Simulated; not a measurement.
# C: geometry relaxation (part 4 of 4)

Continued. System: C (Pmma, 6 atoms in the cell). Method: DFT, PBE, plane waves, PAW, no spin polarisation; cutoff 420 eV, 1×1×1 k-mesh, Gaussian smearing of 0.1 eV. The structure was made by a generator, so it may or may not be a known phase. Some settings of this run were made unusual or wrong on purpose.

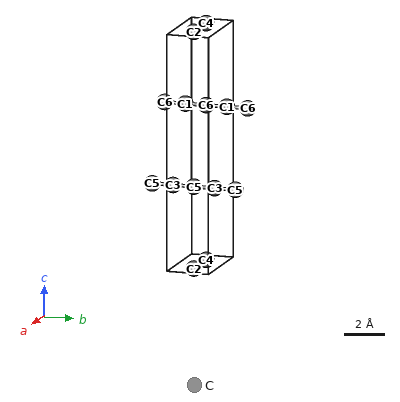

Fig. 1: The geometry at step 54 of the log (ball-and-stick view of the cell of the calculation, seen slightly off an axis; neighbours outside the cell are drawn fainter; atoms are numbered from 1 in the order of the input).

### Trajectory as extended XYZ, continued
```
6
Lattice="3.9597 0.0000 0.0000 0.0000 2.1979 0.0000 0.0000 0.0000 11.3674" Properties=species:S:1:pos:R:3:forces:R:3 step=41 energy=-1515.11859 pressure_GPa=-0.06
C     0.9899    0.0000    7.4109    0.0000   0.0000   0.0241
C     2.9698    1.0989   -0.0005    0.0000   0.0000   0.0151
C     2.9698    0.0000    3.9565    0.0000   0.0000  -0.0241
C     0.9899    1.0989   11.3679    0.0000   0.0000  -0.0151
C     2.9698    1.0989    3.9556    0.0000   0.0000   0.0227
C     0.9899    1.0989    7.4118    0.0000   0.0000  -0.0227
6
Lattice="3.9520 0.0000 0.0000 0.0000 2.1963 0.0000 0.0000 0.0000 11.3679" Properties=species:S:1:pos:R:3:forces:R:3 step=42 energy=-1515.11920 pressure_GPa=0.29 accepted=F
C     0.9880    0.0000    7.4144    0.0000   0.0000  -0.0003
C     2.9640    1.0981    0.0018    0.0000   0.0000  -0.0450
C     2.9640    0.0000    3.9535    0.0000   0.0000   0.0003
C     0.9880    1.0981   11.3661    0.0000   0.0000   0.0450
C     2.9640    1.0981    3.9535    0.0000   0.0000  -0.0018
C     0.9880    1.0981    7.4143    0.0000   0.0000   0.0018
6
Lattice="3.9578 0.0000 0.0000 0.0000 2.1976 0.0000 0.0000 0.0000 11.3662" Properties=species:S:1:pos:R:3:forces:R:3 step=43 energy=-1515.11888 pressure_GPa=0.00
C     0.9895    0.0000    7.4137    0.0000   0.0000   0.0006
C     2.9684    1.0988    0.0001    0.0000   0.0000  -0.0002
C     2.9684    0.0000    3.9526    0.0000   0.0000  -0.0006
C     0.9895    1.0988   11.3662    0.0000   0.0000   0.0002
C     2.9684    1.0988    3.9526    0.0000   0.0000  -0.0006
C     0.9895    1.0988    7.4136    0.0000   0.0000   0.0006
6
Lattice="3.9578 0.0000 0.0000 0.0000 2.1976 0.0000 0.0000 0.0000 11.3662" Properties=species:S:1:pos:R:3:forces:R:3 step=44 energy=-1515.15438 pressure_GPa=0.12
C     0.9895    0.0000    7.4137    0.0000   0.0000   0.0002
C     2.9684    1.0988    0.0001    0.0000   0.0000   0.0013
C     2.9684    0.0000    3.9526    0.0000   0.0000  -0.0002
C     0.9895    1.0988   11.3662    0.0000   0.0000  -0.0013
C     2.9684    1.0988    3.9526    0.0000   0.0000   0.0004
C     0.9895    1.0988    7.4136    0.0000   0.0000  -0.0004
6
Lattice="3.9567 0.0000 0.0000 0.0000 2.1976 0.0000 0.0000 0.0000 11.5229" Properties=species:S:1:pos:R:3:forces:R:3 step=45 energy=-1515.15582 pressure_GPa=0.10
C     0.9892    0.0000    7.4965    0.0000   0.0000   0.0048
C     2.9675    1.0988    0.0002    0.0000   0.0000  -0.0005
C     2.9675    0.0000    4.0263    0.0000   0.0000  -0.0048
C     0.9892    1.0988   11.5227    0.0000   0.0000   0.0005
C     2.9675    1.0988    4.0263    0.0000   0.0000  -0.0029
C     0.9892    1.0988    7.4966    0.0000   0.0000   0.0029
6
Lattice="3.9498 0.0000 0.0000 0.0000 2.1969 0.0000 0.0000 0.0000 11.7578" Properties=species:S:1:pos:R:3:forces:R:3 step=46 energy=-1515.15537 pressure_GPa=0.23
C     0.9875    0.0000    7.6772    0.0000   0.0000  -0.0067
C     2.9624    1.0984   -0.0006    0.0000   0.0000   0.0204
C     2.9624    0.0000    4.0805    0.0000   0.0000   0.0067
C     0.9875    1.0984   11.7584    0.0000   0.0000  -0.0204
C     2.9624    1.0984    4.0808    0.0000   0.0000  -0.0064
C     0.9875    1.0984    7.6769    0.0000   0.0000   0.0064
6
Lattice="3.9723 0.0000 0.0000 0.0000 2.1985 0.0000 0.0000 0.0000 11.9246" Properties=species:S:1:pos:R:3:forces:R:3 step=47 energy=-1515.14979 pressure_GPa=-0.36 accepted=F
C     0.9931    0.0000    7.7880    0.0000   0.0000  -0.0003
C     2.9792    1.0993    0.0009    0.0000   0.0000  -0.0199
C     2.9792    0.0000    4.1366    0.0000   0.0000   0.0003
C     0.9931    1.0993   11.9237    0.0000   0.0000   0.0199
C     2.9792    1.0993    4.1367    0.0000   0.0000   0.0006
C     0.9931    1.0993    7.7880    0.0000   0.0000  -0.0006
6
Lattice="3.9548 0.0000 0.0000 0.0000 2.1976 0.0000 0.0000 0.0000 11.8393" Properties=species:S:1:pos:R:3:forces:R:3 step=48 energy=-1515.15395 pressure_GPa=0.03
C     0.9887    0.0000    7.7269    0.0000   0.0000  -0.0049
C     2.9661    1.0988    0.0001    0.0000   0.0000   0.0015
C     2.9661    0.0000    4.1124    0.0000   0.0000   0.0049
C     0.9887    1.0988   11.8392    0.0000   0.0000  -0.0015
C     2.9661    1.0988    4.1126    0.0000   0.0000  -0.0056
C     0.9887    1.0988    7.7267    0.0000   0.0000   0.0056
6
Lattice="3.9551 0.0000 0.0000 0.0000 2.1976 0.0000 0.0000 0.0000 11.9111" Properties=species:S:1:pos:R:3:forces:R:3 step=49 energy=-1515.15245 pressure_GPa=-0.00
C     0.9888    0.0000    7.7752    0.0000   0.0000   0.0003
C     2.9663    1.0988    0.0001    0.0000   0.0000   0.0012
C     2.9663    0.0000    4.1359    0.0000   0.0000  -0.0003
C     0.9888    1.0988   11.9110    0.0000   0.0000  -0.0012
C     2.9663    1.0988    4.1359    0.0000   0.0000  -0.0002
C     0.9888    1.0988    7.7752    0.0000   0.0000   0.0002
6
Lattice="3.9551 0.0000 0.0000 0.0000 2.1976 0.0000 0.0000 0.0000 11.9111" Properties=species:S:1:pos:R:3:forces:R:3 step=50 energy=-1515.16746 pressure_GPa=0.07
C     0.9888    0.0000    7.7752    0.0000   0.0000   0.0004
C     2.9663    1.0988    0.0001    0.0000   0.0000   0.0005
C     2.9663    0.0000    4.1359    0.0000   0.0000  -0.0004
C     0.9888    1.0988   11.9110    0.0000   0.0000  -0.0005
C     2.9663    1.0988    4.1359    0.0000   0.0000  -0.0005
C     0.9888    1.0988    7.7752    0.0000   0.0000   0.0005
6
Lattice="3.9494 0.0000 0.0000 0.0000 2.1973 0.0000 0.0000 0.0000 12.1460" Properties=species:S:1:pos:R:3:forces:R:3 step=51 energy=-1515.16520 pressure_GPa=0.15
C     0.9873    0.0000    7.9342    0.0000   0.0000   0.0107
C     2.9620    1.0986    0.0017    0.0000   0.0000  -0.0425
C     2.9620    0.0000    4.2118    0.0000   0.0000  -0.0107
C     0.9873    1.0986   12.1443    0.0000   0.0000   0.0425
C     2.9620    1.0986    4.2114    0.0000   0.0000   0.0104
C     0.9873    1.0986    7.9346    0.0000   0.0000  -0.0104
6
Lattice="3.9588 0.0000 0.0000 0.0000 2.1982 0.0000 0.0000 0.0000 12.3332" Properties=species:S:1:pos:R:3:forces:R:3 step=52 energy=-1515.15822 pressure_GPa=-0.14 accepted=F
C     0.9897    0.0000    8.0743    0.0000   0.0000   0.0216
C     2.9691    1.0991   -0.0092    0.0000   0.0000   0.2471
C     2.9691    0.0000    4.2589    0.0000   0.0000  -0.0216
C     0.9897    1.0991   12.3424    0.0000   0.0000  -0.2471
C     2.9691    1.0991    4.2580    0.0000   0.0000   0.0234
C     0.9897    1.0991    8.0752    0.0000   0.0000  -0.0234
6
Lattice="3.9547 0.0000 0.0000 0.0000 2.1977 0.0000 0.0000 0.0000 12.2213" Properties=species:S:1:pos:R:3:forces:R:3 step=53 energy=-1515.16366 pressure_GPa=-0.00
C     0.9887    0.0000    7.9839    0.0000   0.0000   0.0007
C     2.9660    1.0989    0.0001    0.0000   0.0000   0.0017
C     2.9660    0.0000    4.2374    0.0000   0.0000  -0.0007
C     0.9887    1.0989   12.2212    0.0000   0.0000  -0.0017
C     2.9660    1.0989    4.2374    0.0000   0.0000   0.0004
C     0.9887    1.0989    7.9840    0.0000   0.0000  -0.0004
6
Lattice="3.9544 0.0000 0.0000 0.0000 2.1977 0.0000 0.0000 0.0000 12.2379" Properties=species:S:1:pos:R:3:forces:R:3 step=54 energy=-1515.16332 pressure_GPa=-0.00
C     0.9886    0.0000    7.9994    0.0000   0.0000   0.0002
C     2.9658    1.0989    0.0002    0.0000   0.0000  -0.0009
C     2.9658    0.0000    4.2385    0.0000   0.0000  -0.0002
C     0.9886    1.0989   12.2378    0.0000   0.0000   0.0009
C     2.9658    1.0989    4.2385    0.0000   0.0000   0.0005
C     0.9886    1.0989    7.9994    0.0000   0.0000  -0.0005
6
Lattice="3.9544 0.0000 0.0000 0.0000 2.1977 0.0000 0.0000 0.0000 12.2379" Properties=species:S:1:pos:R:3:forces:R:3 step=55 energy=-1515.17438 pressure_GPa=0.04
C     0.9886    0.0000    7.9994    0.0000   0.0000   0.0003
C     2.9658    1.0989    0.0002    0.0000   0.0000  -0.0010
C     2.9658    0.0000    4.2385    0.0000   0.0000  -0.0003
C     0.9886    1.0989   12.2378    0.0000   0.0000   0.0010
C     2.9658    1.0989    4.2385    0.0000   0.0000   0.0002
C     0.9886    1.0989    7.9994    0.0000   0.0000  -0.0002
6
Lattice="3.9530 0.0000 0.0000 0.0000 2.1978 0.0000 0.0000 0.0000 12.4653" Properties=species:S:1:pos:R:3:forces:R:3 step=56 energy=-1515.17189 pressure_GPa=0.03
C     0.9882    0.0000    8.1207    0.0000   0.0000  -0.0029
C     2.9647    1.0989    0.0003    0.0000   0.0000  -0.0039
C     2.9647    0.0000    4.3446    0.0000   0.0000   0.0029
C     0.9882    1.0989   12.4650    0.0000   0.0000   0.0039
C     2.9647    1.0989    4.3448    0.0000   0.0000  -0.0063
C     0.9882    1.0989    8.1205    0.0000   0.0000   0.0063
6
Lattice="3.9546 0.0000 0.0000 0.0000 2.1977 0.0000 0.0000 0.0000 12.5824" Properties=species:S:1:pos:R:3:forces:R:3 step=57 energy=-1515.16978 pressure_GPa=-0.01
C     0.9886    0.0000    8.2426    0.0000   0.0000  -0.0097
C     2.9659    1.0989    0.0001    0.0000   0.0000   0.0014
C     2.9659    0.0000    4.3398    0.0000   0.0000   0.0097
C     0.9886    1.0989   12.5823    0.0000   0.0000  -0.0014
C     2.9659    1.0989    4.3401    0.0000   0.0000  -0.0085
C     0.9886    1.0989    8.2423    0.0000   0.0000   0.0085
6
Lattice="3.9541 0.0000 0.0000 0.0000 2.1977 0.0000 0.0000 0.0000 12.5604" Properties=species:S:1:pos:R:3:forces:R:3 step=58 energy=-1515.17027 pressure_GPa=0.00
C     0.9885    0.0000    8.2162    0.0000   0.0000  -0.0071
C     2.9656    1.0989    0.0001    0.0000   0.0000  -0.0003
C     2.9656    0.0000    4.3442    0.0000   0.0000   0.0071
C     0.9885    1.0989   12.5603    0.0000   0.0000   0.0003
C     2.9656    1.0989    4.3445    0.0000   0.0000  -0.0070
C     0.9885    1.0989    8.2160    0.0000   0.0000   0.0070
6
Lattice="3.9541 0.0000 0.0000 0.0000 2.1977 0.0000 0.0000 0.0000 12.5604" Properties=species:S:1:pos:R:3:forces:R:3 step=59 energy=-1515.17506 pressure_GPa=0.01
C     0.9885    0.0000    8.2162    0.0000   0.0000  -0.0070
C     2.9656    1.0989    0.0001    0.0000   0.0000  -0.0005
C     2.9656    0.0000    4.3442    0.0000   0.0000   0.0070
C     0.9885    1.0989   12.5603    0.0000   0.0000   0.0005
C     2.9656    1.0989    4.3445    0.0000   0.0000  -0.0069
C     0.9885    1.0989    8.2160    0.0000   0.0000   0.0069
6
Lattice="3.9537 0.0000 0.0000 0.0000 2.1978 0.0000 0.0000 0.0000 12.6991" Properties=species:S:1:pos:R:3:forces:R:3 step=60 energy=-1515.17300 pressure_GPa=-0.00
C     0.9884    0.0000    8.3061    0.0000   0.0000  -0.0120
C     2.9653    1.0989    0.0003    0.0000   0.0000  -0.0039
C     2.9653    0.0000    4.3929    0.0000   0.0000   0.0120
C     0.9884    1.0989   12.6988    0.0000   0.0000   0.0039
C     2.9653    1.0989    4.3934    0.0000   0.0000  -0.0120
C     0.9884    1.0989    8.3057    0.0000   0.0000   0.0120
6
Lattice="3.9534 0.0000 0.0000 0.0000 2.1978 0.0000 0.0000 0.0000 12.7311" Properties=species:S:1:pos:R:3:forces:R:3 step=61 energy=-1515.17242 pressure_GPa=-0.00 accepted=F
C     0.9884    0.0000    8.3267    0.0000   0.0000  -0.0117
C     2.9651    1.0989   -0.0008    0.0000   0.0000   0.0252
C     2.9651    0.0000    4.4044    0.0000   0.0000   0.0117
C     0.9884    1.0989   12.7320    0.0000   0.0000  -0.0252
C     2.9651    1.0989    4.4049    0.0000   0.0000  -0.0117
C     0.9884    1.0989    8.3263    0.0000   0.0000   0.0117
6
Lattice="3.9535 0.0000 0.0000 0.0000 2.1977 0.0000 0.0000 0.0000 12.7150" Properties=species:S:1:pos:R:3:forces:R:3 step=62 energy=-1515.17273 pressure_GPa=0.00
C     0.9884    0.0000    8.3166    0.0000   0.0000  -0.0107
C     2.9651    1.0989    0.0002    0.0000   0.0000  -0.0035
C     2.9651    0.0000    4.3984    0.0000   0.0000   0.0107
C     0.9884    1.0989   12.7148    0.0000   0.0000   0.0035
C     2.9651    1.0989    4.3989    0.0000   0.0000  -0.0108
C     0.9884    1.0989    8.3162    0.0000   0.0000   0.0108
6
Lattice="3.9537 0.0000 0.0000 0.0000 2.1976 0.0000 0.0000 0.0000 12.7258" Properties=species:S:1:pos:R:3:forces:R:3 step=63 energy=-1515.17253 pressure_GPa=0.02 accepted=F
C     0.9884    0.0000    8.3233    0.0000   0.0000   0.0051
C     2.9653    1.0988   -0.0005    0.0000   0.0000   0.0164
C     2.9653    0.0000    4.4025    0.0000   0.0000  -0.0051
C     0.9884    1.0988   12.7263    0.0000   0.0000  -0.0164
C     2.9653    1.0988    4.4023    0.0000   0.0000   0.0050
C     0.9884    1.0988    8.3235    0.0000   0.0000  -0.0050
6
Lattice="3.9536 0.0000 0.0000 0.0000 2.1977 0.0000 0.0000 0.0000 12.7202" Properties=species:S:1:pos:R:3:forces:R:3 step=64 energy=-1515.17264 pressure_GPa=0.01
C     0.9884    0.0000    8.3200    0.0000   0.0000  -0.0029
C     2.9652    1.0989    0.0001    0.0000   0.0000   0.0011
C     2.9652    0.0000    4.4002    0.0000   0.0000   0.0029
C     0.9884    1.0989   12.7202    0.0000   0.0000  -0.0011
C     2.9652    1.0989    4.4003    0.0000   0.0000  -0.0029
C     0.9884    1.0989    8.3199    0.0000   0.0000   0.0029
6
Lattice="3.9536 0.0000 0.0000 0.0000 2.1977 0.0000 0.0000 0.0000 12.7300" Properties=species:S:1:pos:R:3:forces:R:3 step=65 energy=-1515.17246 pressure_GPa=0.00
C     0.9884    0.0000    8.3276    0.0000   0.0000  -0.0001
C     2.9652    1.0989    0.0001    0.0000   0.0000  -0.0001
C     2.9652    0.0000    4.4025    0.0000   0.0000   0.0001
C     0.9884    1.0989   12.7299    0.0000   0.0000   0.0001
C     2.9652    1.0989    4.4025    0.0000   0.0000   0.0000
C     0.9884    1.0989    8.3276    0.0000   0.0000   0.0000
6
Lattice="3.9536 0.0000 0.0000 0.0000 2.1977 0.0000 0.0000 0.0000 12.7300" Properties=species:S:1:pos:R:3:forces:R:3 step=66 energy=-1515.17521 pressure_GPa=0.00
C     0.9884    0.0000    8.3276    0.0000   0.0000  -0.0001
C     2.9652    1.0989    0.0001    0.0000   0.0000   0.0000
C     2.9652    0.0000    4.4025    0.0000   0.0000   0.0001
C     0.9884    1.0989   12.7299    0.0000   0.0000   0.0000
C     2.9652    1.0989    4.4025    0.0000   0.0000   0.0000
C     0.9884    1.0989    8.3276    0.0000   0.0000   0.0000
```

This output came from the following input.

### The input
```yaml
crystal:
  lattice:
    - [2.4263323596, 0.0, 0.0]
    - [0.0, 2.5760461012, 0.0]
    - [0.0, 0.0, 6.2643767012]
  atoms:
    - { symbol: C, position: [0.25, 0.0, 0.5785277334] }
    - { symbol: C, position: [0.75, 0.5, 0.0572531816] }
    - { symbol: C, position: [0.75, 0.0, 0.4214722666] }
    - { symbol: C, position: [0.25, 0.5, 0.9427468184] }
    - { symbol: C, position: [0.75, 0.5, 0.292495261] }
    - { symbol: C, position: [0.25, 0.5, 0.707504739] }
basis:
  ecutwfc: 420
kpoints:
  mp_grid: { grid: [1, 1, 1] }
hamiltonian:
  xc: pbe
scf:
  occupations: { method: gaussian, width: 0.1 }
  max_iter: 60
output:
  forces: true
  eigenvalues: true
  stress: true
relax:
  adjacent_minimum: "off"
  f_tol: 0.01
  max_steps: 80
  cell: { stress_tol: 0.05 }
```

Run as:
```bash
dft run input.yaml --threads 1 --pin off --max-ram 2560MiB --backend cpu --events-out ev --progress --plain --runs-dir out
```

### What the run reported

| quantity | value |
| --- | --- |
| outcome | converged |
| space group (tolerance 0.01 Å) | Pmma (51) |
| electrons treated | 24 |
| free energy | −1515.1752 eV |
| Fermi energy | −2.211 eV |
| gap on the k-point mesh | 4.47 eV |
| pressure | 0.00 GPa |
| final volume | 110.61 Å³ |
| largest force (length of the vector) at the end | under 0.001 eV/Å |
| final cell | a = 3.954 Å, b = 2.198 Å, c = 12.730 Å, α = 90.00°, β = 90.00°, γ = 90.00° |
| hardware | 1 thread of Arm Neoverse N1, 54 GiB of memory available, shared host |
| wall time | 33 s |
| peak memory | 0.27 GiB |

### What went wrong

A setting was made wrong on purpose: one k-point for a small cell (`kpoints.mp_grid.grid`). One point cannot sample the zone of a small cell. The run converged all the same; its numbers are those of the faulty input and shouldn't be used. The mesh needn't hold the band edges, so the true gap of this method can differ.
